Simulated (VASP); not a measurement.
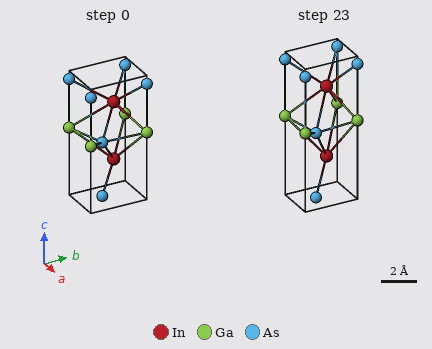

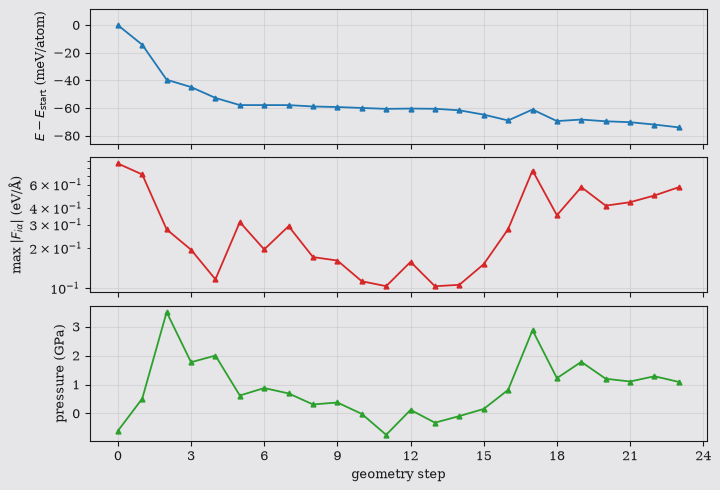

First and last geometry of a relaxation of crystalline In$_{2}$GaAs$_{3}$ (a generated structure, set up in P3m1), with the history of the run. Style: ball-and-stick. Shown: the cell of the calculation, slightly off an axis.

The run lets cell and atoms move.

The calculation used VASP 6.6.1, Kohn-Sham DFT of a periodic cell, PBE, VASP PAW PBE potentials, recommended.

Input file:
```
SYSTEM = In2GaAs3
ALGO     = Fast           ! electronic algorithm
EDIFF    = 1E-4           ! SCF threshold, eV
EDIFFG   = -0.08          ! ionic threshold
ENCUT    = 520            ! plane-wave cutoff, eV
GGA      = PE             ! functional
IBRION   = 2              ! ionic algorithm
ISIF     = 3              ! what is computed and relaxed
ISMEAR   = 0              ! smearing method
LASPH    = .True.         ! aspherical terms in the spheres
LCHARG   = .False.        ! write CHGCAR
LREAL    = .False.        ! projectors in reciprocal space
LWAVE    = .False.        ! write WAVECAR
NELM     = 60             ! most SCF steps
NSW      = 24             ! ionic steps
PREC     = Normal         ! precision mode
SIGMA    = 0.15           ! smearing width, eV
```

Launched with:
```bash
cat potpaw_PBE.64/In_d/POTCAR potpaw_PBE.64/Ga_d/POTCAR potpaw_PBE.64/As/POTCAR > POTCAR
mpirun -np 1 vasp_std > vasp.out
```

> Read the history and describe the run.

The relaxation stopped without meeting its thresholds, so the last structure isn't shown to be converged. The largest move relative to the cell is that of an As atom, 0.18 Å along −c. Largest moves by element: As 0.18 Å, In 0.12 Å, Ga 0.08 Å. The drawn cell changes as follows: a = b 4.716 → 4.388 Å (−7.0 %), c 7.498 → 8.644 Å (+15.3 %); the volume changes by −0.2 %. Among the contacts that change: As–As 3.242 → 3.898 Å, As–Ga 2.941 → 3.421 Å, As–As 2.868 → 2.638 Å, Ga–In 3.426 → 3.625 Å. Bond angles that change, for instance: As–In–As 61.5° → 75.1°, Ga–In–As 56.7° → 68.0°, In–As–In 95.3° → 85.5°. The space group stays P3m1 (No. 156). Over 23 geometry steps the energy falls by 73.9 meV per atom. The largest force component goes from 0.86 to 0.57 eV/Å. Pressure: −0.61 GPa at the start and 1.09 GPa at the end.

| step | E − E(0), meV/atom | largest force component, eV/Å | pressure, GPa | volume, Å³/atom |
| --- | --- | --- | --- | --- |
| 0 | 0.00 | 0.8644 | -0.61 | 24.074 |
| 1 | -14.20 | 0.7148 | 0.51 | 23.757 |
| 2 | -39.47 | 0.2762 | 3.50 | 22.812 |
| 3 | -44.75 | 0.1943 | 1.77 | 22.951 |
| 4 | -52.62 | 0.1164 | 2.00 | 23.233 |
| 5 | -57.80 | 0.3134 | 0.62 | 23.794 |
| 6 | -57.79 | 0.1954 | 0.88 | 23.725 |
| 7 | -57.82 | 0.2921 | 0.69 | 23.763 |
| 8 | -58.80 | 0.1711 | 0.31 | 23.854 |
| 9 | -59.21 | 0.1611 | 0.38 | 23.900 |
| 10 | -59.87 | 0.1126 | -0.02 | 23.992 |
| 11 | -60.53 | 0.1035 | -0.74 | 24.177 |
| 12 | -60.31 | 0.1575 | 0.12 | 24.087 |
| 13 | -60.47 | 0.1033 | -0.32 | 24.145 |
| 14 | -61.56 | 0.1059 | -0.09 | 24.113 |
| 15 | -64.71 | 0.1514 | 0.16 | 24.012 |
| 16 | -68.90 | 0.2775 | 0.82 | 23.797 |
| 17 | -61.00 | 0.7653 | 2.88 | 23.314 |
| 18 | -69.36 | 0.3529 | 1.22 | 23.739 |
| 19 | -68.25 | 0.5740 | 1.78 | 23.533 |
| 20 | -69.51 | 0.4166 | 1.20 | 23.682 |
| 21 | -70.16 | 0.4424 | 1.10 | 23.717 |
| 22 | -71.88 | 0.4969 | 1.29 | 23.821 |
| 23 | -73.91 | 0.5737 | 1.09 | 24.021 |

Cost: the PBE cell relaxation behind this (6 atoms in its input) lasted 6.5 min of wall time on one MPI rank of Intel Xeon Platinum 8488C (Sapphire Rapids). The host was shared with other jobs.
